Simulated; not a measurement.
## Molecular dynamics of C₃H₈ (part 2 of 2)

C₃H₈ (disordered cell, 33 atoms in the cell); DFT PBE-D3(BJ), scalar-relativistic, plane waves, PAW, no spin polarisation; cutoff 420 eV, 1×1×1 k-mesh, Fermi–Dirac smearing of 0.02 eV. It belongs to a series of runs on one base structure; here: dynamics from the start.

Log, continued:
```
md step    55: t =    27.50 fs  T =   465.6 K  F+E_penalty+E_count = -2643.00336218 eV  E_kin = 1.985887 eV  (6 SCF iters)
md step    56: t =    28.00 fs  T =   452.0 K  F+E_penalty+E_count = -2642.92976036 eV  E_kin = 1.928234 eV  (5 SCF iters)
md step    57: t =    28.50 fs  T =   444.3 K  F+E_penalty+E_count = -2642.86403683 eV  E_kin = 1.894998 eV  (6 SCF iters)
md step    58: t =    29.00 fs  T =   423.4 K  F+E_penalty+E_count = -2642.80564980 eV  E_kin = 1.805994 eV  (6 SCF iters)
md step    59: t =    29.50 fs  T =   418.3 K  F+E_penalty+E_count = -2642.75852092 eV  E_kin = 1.784338 eV  (6 SCF iters)
md step    60: t =    30.00 fs  T =   422.9 K  F+E_penalty+E_count = -2642.72846853 eV  E_kin = 1.803932 eV  (8 SCF iters)
md step    61: t =    30.50 fs  T =   429.4 K  F+E_penalty+E_count = -2642.72922481 eV  E_kin = 1.831695 eV  (6 SCF iters)
automatic band count: iteration 1 solves 37 bands in place of 63: the levels show a gap, and the empty bands left out lie too high to hold charge; the band table lists the bands solved (type scf.n_extra_bands for more)
preconditioner: auto → Resta (q_TF=auto, 1.877 Å⁻¹)  ε∞=2.2  [insulator: Δε(μ)=5.291 eV  Ē_g=10.999 eV  σ=0.020 eV  W_gap=1.00  n_scr=80 (ndim 8)  ℏωp=12.1 eV  f_vac=0.423  D(μ)=0.00/eV (n_scr^D=0)  ε∞_Penn≈2.2  vacuum switching on, ρ_ref=8.8e-3 e/Å³]
  greatest PAW one-centre occupation: 0.688 electrons in one spin orbital (limit 2), on the C atom at site 7 (counted from 0), in its partial waves of l = 0
md step    62: t =    31.00 fs  T =   458.2 K  F+E_penalty+E_count = -2642.77257666 eV  E_kin = 1.954423 eV  (6 SCF iters)
```

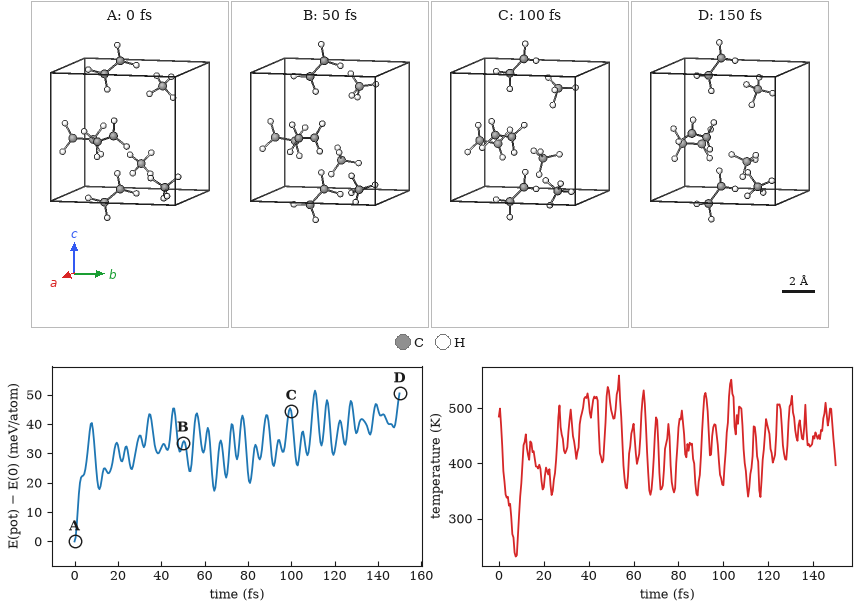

Frames of the molecular dynamics (ball-and-stick, simulation cell, seen slightly off an axis) above the curves, on which the letters mark them. The trajectory kept here has 301 frames over 150 fs. The temperature starts at 485 K, ranges from 231 to 559 K and averages 443 K over the second half. The potential energy ends 50.4 meV/atom above its first value. With the common drift removed, the root-mean-square displacement is 1.05 Å, and H23 has moved furthest (2.68 Å).

```
automatic band count: iteration 1 solves 37 bands in place of 63: the levels show a gap, and the empty bands left out lie too high to hold charge; the band table lists the bands solved (type scf.n_extra_bands for more)
preconditioner: auto → Resta (q_TF=auto, 1.877 Å⁻¹)  ε∞=2.2  [insulator: Δε(μ)=5.289 eV  Ē_g=11.007 eV  σ=0.020 eV  W_gap=1.00  n_scr=80 (ndim 8)  ℏωp=12.1 eV  f_vac=0.423  D(μ)=0.00/eV (n_scr^D=0)  ε∞_Penn≈2.2  vacuum switching on, ρ_ref=8.8e-3 e/Å³]
  great
[...]
SCF converged after 8 iterations
Free energy (F): -2642.254319 eV
Harris-Foulkes:  -2642.254319 eV  (|F-HF|=1.47e-8)
Internal energy: -2642.254319 eV  (E = F + TS)
E sigma→0 (E₀):  -2642.254319 eV
Fermi energy:    -1.781698 eV
--- Per-component energies (eV) ---
  E_band       = -560.100227
  E_kinetic    = 1144.877538
  E_local      = -3856.123876  (includes V_loc(G=0)·N_el)
  E_nonlocal   = 288.566396
  E_hartree    = 1375.118237
  E_xc         = -645.282244
  E_vxc        = -808.563388  (∫ρ·V_xc dr)
  E_paw        = -908.531910  (= ΣΔE_a)
  E_vpaw       = -79.061020  (= ΣTr[D̂ρ^β])
  E_aug_tail   = -0.033067  (compensation charges beyond the density's cutoff)
  E_ewald      = -40.006500
  E_disp       = -0.838891  (pairwise vdW)
  E_smearing   = -0.000000  (= −TS)
  E_closure    = 0.000000  (closes the sum)
  Σ components = -2642.254319   (vs F -2642.254319, Δ=0.00e0)
--- Forces (eV/Å), atoms counted from 1 ---
  atom   1  C     -2.45600210    -2.74877872     3.13122087
  atom   2  C      2.06366908     2.44652207    -1.28598450
  atom   3  H      1.84529833     0.53385615    -2.39843656
  atom   4  H     -0.24256591     1.10557103    -0.02959895
  atom   5  H      0.11611260    -1.16734839    -1.92913429
  atom   6  H     -1.32944880    -0.12747702     2.47882860
  atom   7  C     -0.34760583     1.18132740     0.54280079
  atom   8  C     -0.76111310    -2.45620022    -1.77026146
  atom   9  H     -1.07451364    -0.47575626     1.59107523
  atom  10  H      0.91126835     0.49637008     0.28597094
  atom  11  H      0.80498480     1.06179163     0.34331940
  atom  12  H      0.49299345     0.06032583    -0.97659333
  atom  13  C     -0.06433828     0.36561573     1.62584098
  atom  14  C     -0.03530164    -1.24417414     0.08957644
  atom  15  H     -0.22659534     0.24221468    -0.78162547
  atom  16  H     -0.09076145    -0.08406322    -0.27999839
  atom  17  H      0.34012321    -0.25805324     0.45169112
  atom  18  H     -0.00374571     0.69906029    -1.08882055
  atom  19  C      1.66895597     0.50060842     2.56308731
  atom  20  H     -0.55367272    -0.21330929    -0.79044029
  atom  21  H     -0.14155032    -0.97727541    -0.69912883
  atom  22  H     -0.47619641     0.51045660    -0.67139468
  atom  23  H     -0.53742315     0.37399891    -0.34770282
  atom  24  C      2.08844037     0.84234476    -1.59208796
  atom  25  H     -0.03793486     0.09329242     0.55845665
  atom  26  H     -1.77306428    -0.35840551     0.49425394
  atom  27  H      0.92908098    -0.10192600     0.74466651
  atom  28  H     -1.20155117    -0.52851548    -0.33593510
  atom  29  C     -0.79926393    -0.13252281     0.39702432
  atom  30  H      0.84596924    -0.33953869    -0.34004801
  atom  31  H     -0.14428364     0.27471817    -1.65844681
  atom  32  H     -0.24188657    -0.43540324     0.87874998
  atom  33  H      0.43189092     0.86067175     0.79906847
  max |Σ_I F_I| component: 3.16e-5 eV/Å
--- MD trajectory: 300 steps, t = 0.0 → 150.0 fs ---
  final state: T = 396.7 K   F+E_penalty+E_count = -2642.25431860 eV   E_kin = 1.692235 eV
```

Trajectory as extended XYZ (Å, eV, eV/Å), 3 of the 301 frames kept, from step=0 to step=300:
```
33
Lattice="8.2695 0.0000 0.0000 0.0000 8.2695 0.0000 0.0000 0.0000 8.2695" Properties=species:S:1:pos:R:3:forces:R:3 step=0 time_fs=0.0 energy=-2643.91857 temperature=484.8
C     5.5184    3.4208    3.9913   -0.0395  -0.1655  -0.0839
C     5.0941    2.2372    3.5403    0.1136   0.1435   0.1441
H     5.5541    4.3028    3.3474   -0.0591  -0.0270   0.0195
H     5.8559    3.5554    5.0213    0.0448   0.0117  -0.0540
H     4.7432    2.1132    2.5172    0.1110  -0.0623   0.0135
H     5.0851    1.3480    4.1724   -0.0428   0.0238   0.0439
C     4.5026    2.5430   -0.4174   -0.0751   0.0635   0.0849
C     3.8977    3.4176    0.3866    0.0571  -0.0620  -0.0888
H     4.9497    2.8505   -1.3612   -0.0381  -0.0249  -0.0783
H     4.5623    1.4826   -0.1675    0.0764  -0.0059   0.0384
H     3.8023    4.4719    0.1251    0.0646   0.0344   0.0009
H     3.4672    3.1137    1.3401   -0.0814   0.0496  -0.0910
C     0.5602    0.7167    3.1146   -0.0592  -0.0958   0.0629
C     1.0835   -0.5056    3.2192   -0.1493  -0.0261   0.2559
H     0.2931    1.1440    2.1474    0.0759  -0.0146   0.0800
H     0.3205    1.3222    3.9917    0.1023   0.0090  -0.0309
H     1.2446   -1.1339    2.3449    0.1258   0.0185  -0.0253
H     1.2950   -0.9630    4.1924    0.0646   0.1115  -0.1285
C     6.9965    7.2400    0.9713   -0.0889  -0.0459  -0.0209
H     6.5646    8.0043    1.6235   -0.0735   0.0029  -0.0162
H     6.2911    6.9630    0.1810   -0.0133  -0.0053  -0.0125
H     7.2466    6.3598    1.5735   -0.0496   0.0279  -0.0569
H     7.9131    7.6354    0.5230   -0.0126  -0.0016  -0.0553
C     0.3964    5.2686    6.6835   -0.0028   0.0248  -0.0636
H     0.8835    5.9800    7.3582    0.0041   0.0010  -0.0212
H    -0.3227    4.6740    7.2540   -0.0264   0.0016  -0.0042
H     1.1495    4.6078    6.2414    0.0048  -0.0057  -0.0156
H    -0.1257    5.8190    5.8938    0.0020  -0.0014  -0.0321
C     0.7167    3.9353    1.6788   -0.0175  -0.0101   0.0893
H    -0.0410    4.4056    2.3136   -0.0158  -0.0009  -0.0195
H     0.2310    3.2423    0.9837    0.0087  -0.0031   0.0290
H     1.4219    3.3898    2.3124   -0.0170  -0.0174   0.0045
H     1.2517    4.6943    1.1036    0.0060   0.0517   0.0316
33
Lattice="8.2695 0.0000 0.0000 0.0000 8.2695 0.0000 0.0000 0.0000 8.2695" Properties=species:S:1:pos:R:3:forces:R:3 step=150 time_fs=75.0 energy=-2642.99535 temperature=445.0
C     5.5274    3.4679    3.8969    0.2055  -3.3621  -0.2380
C     5.0917    2.1499    3.8730    0.3342   2.2838  -1.2244
H     6.1585    3.8292    3.0901   -0.1726   0.4188  -0.1360
H     5.5348    3.9675    4.8608   -0.2056   0.3999  -0.0415
H     5.0575    1.4324    3.0069    0.3788   0.9496   0.6147
H     4.5431    1.8419    4.7225   -0.5420  -0.6936   1.0455
C     4.2858    2.8917   -0.4479   -0.2742  -0.7631  -1.6020
C     4.1148    3.8038    0.4964   -0.0882  -0.8128   1.5967
H     4.4518    3.0997   -1.5456    0.3255   0.0099   1.1723
H     4.1293    1.8092   -0.2207   -0.1320   0.7659  -0.1594
H     4.4009    4.8399    0.5305   -0.2114   0.5625  -0.6978
H     3.7595    3.4373    1.4817    0.3761   0.1793  -0.3456
C     0.5063    0.7748    3.0049   -0.4328   0.0708  -0.7779
C     1.3456   -0.1983    3.3407   -0.2895  -0.0494   0.3371
H     0.3035    0.7879    1.9197   -0.5003   0.4159   0.4379
H    -0.0191    1.5030    3.6579    0.6264  -0.4177  -0.2677
H     1.5807   -0.9276    2.5632    0.4987   0.0080   0.1903
H     1.7028   -0.3399    4.3553    0.0769  -0.2443   0.1614
C     6.4883    6.6285    0.7050    0.8946  -1.8347   1.0512
H     5.7168    7.2767    1.0946   -0.0194   0.9364  -0.4240
H     7.5518    6.9613    0.6568   -0.9084   0.4615  -0.0763
H     6.2237    6.0775   -0.2081   -0.1217   0.4091   0.0613
H     6.5127    5.8549    1.5201    0.0802   0.1658  -0.5656
C     0.2225    4.9763    6.5304    0.9802  -0.5082  -1.6011
H    -0.2069    5.9604    6.5887   -0.3987   0.5153  -0.0281
H    -0.2672    4.2928    7.2189    0.5160  -0.0045   0.6440
H     1.3447    5.1013    6.5207   -0.9602  -0.4875   0.7174
H     0.0118    4.5246    5.5364   -0.0967   0.4547   0.1515
C     0.8183    4.0301    2.0409   -0.6495  -0.2563   0.3176
H     0.2467    3.2658    2.6079    0.2262   0.4420  -0.2567
H     1.0357    3.6204    1.0337    0.1507   0.4634   0.5131
H     1.6790    4.3102    2.6428    0.6088  -0.3519  -0.1383
H     0.2381    4.9581    2.0205   -0.2754  -0.1266  -0.4318
33
Lattice="8.2695 0.0000 0.0000 0.0000 8.2695 0.0000 0.0000 0.0000 8.2695" Properties=species:S:1:pos:R:3:forces:R:3 step=300 time_fs=150.0 energy=-2642.25432 temperature=396.7
C     5.5466    3.0825    3.9075   -2.4560  -2.7488   3.1312
C     4.8471    1.9169    4.0353    2.0637   2.4465  -1.2860
H     6.1775    3.4755    3.2157    1.8453   0.5339  -2.3984
H     5.5491    3.5686    4.8744   -0.2426   1.1056  -0.0296
H     4.8407    1.0362    3.4806    0.1161  -1.1673  -1.9291
H     4.2210    1.8239    4.8404   -1.3294  -0.1275   2.4788
C     4.3445    2.8850   -0.5115   -0.3476   1.1813   0.5428
C     4.2065    3.6888    0.6113   -0.7611  -2.4562  -1.7703
H     4.9423    3.2388   -1.4425   -1.0745  -0.4758   1.5911
H     3.7516    1.9407   -0.6330    0.9113   0.4964   0.2860
H     4.5137    4.6940    0.5087    0.8050   1.0618   0.3433
H     3.6418    3.4068    1.5397    0.4930   0.0603  -0.9766
C     0.4177    1.3515    2.8295   -0.0643   0.3656   1.6258
C     1.2110    0.2976    2.9179   -0.0353  -1.2442   0.0896
H     0.1561    1.8025    1.9010   -0.2266   0.2422  -0.7816
H     0.0474    1.8450    3.7405   -0.0908  -0.0841  -0.2800
H     1.4970   -0.1499    1.9556    0.3401  -0.2581   0.4517
H     1.4225   -0.2477    3.8863   -0.0037   0.6991  -1.0888
C     6.2756    6.6850    0.9163    1.6690   0.5006   2.5631
H     5.3300    6.7815    0.4340   -0.5537  -0.2133  -0.7904
H     6.5566    7.6934    1.3679   -0.1416  -0.9773  -0.6991
H     7.1449    6.2374    0.4123   -0.4762   0.5105  -0.6714
H     6.2167    6.0129    1.8090   -0.5374   0.3740  -0.3477
C     0.2357    5.0168    6.4453    2.0884   0.8423  -1.5921
H     0.4874    6.0707    6.2638   -0.0379   0.0933   0.5585
H    -0.5485    4.8911    7.1220   -1.7731  -0.3584   0.4943
H     1.0896    4.5055    6.8383    0.9291  -0.1019   0.7447
H     0.2498    4.6303    5.4326   -1.2016  -0.5285  -0.3359
C     1.0104    4.5086    1.8646   -0.7993  -0.1325   0.3970
H    -0.0757    4.7712    1.8702    0.8460  -0.3395  -0.3400
H     1.5096    4.3705    0.9402   -0.1443   0.2747  -1.6584
H     1.2186    3.5547    2.3114   -0.2419  -0.4354   0.8788
H     1.5759    5.2595    2.3612    0.4319   0.8607   0.7991
```

Key numbers:

- outcome: finished
- mean temperature over the second half: 443 K
- trajectory: 300 steps, 150 fs
- ensemble: nvt_langevin
- temperature in the input: 500.0 K
- time step: 0.5 fs
- electrons treated: 60
- potential energy (free energy of the electrons) (last step): −2642.2543 eV
- Fermi energy (last step): −1.782 eV
- largest force (length of the vector) (last step): 4.837 eV/Å
- hardware: 1 thread of Intel Xeon @ 2.70GHz, 189 GiB of memory available, shared host
- wall time: 11 min
- peak memory: 0.53 GiB

Notes:

The input asks for low accuracy. The k-point mesh may be coarse for a cell of this size, so the results may not be converged. So short a trajectory is not equilibrated. The logged temperature at the start can lie below the typed one, since it is counted over all degrees of freedom.
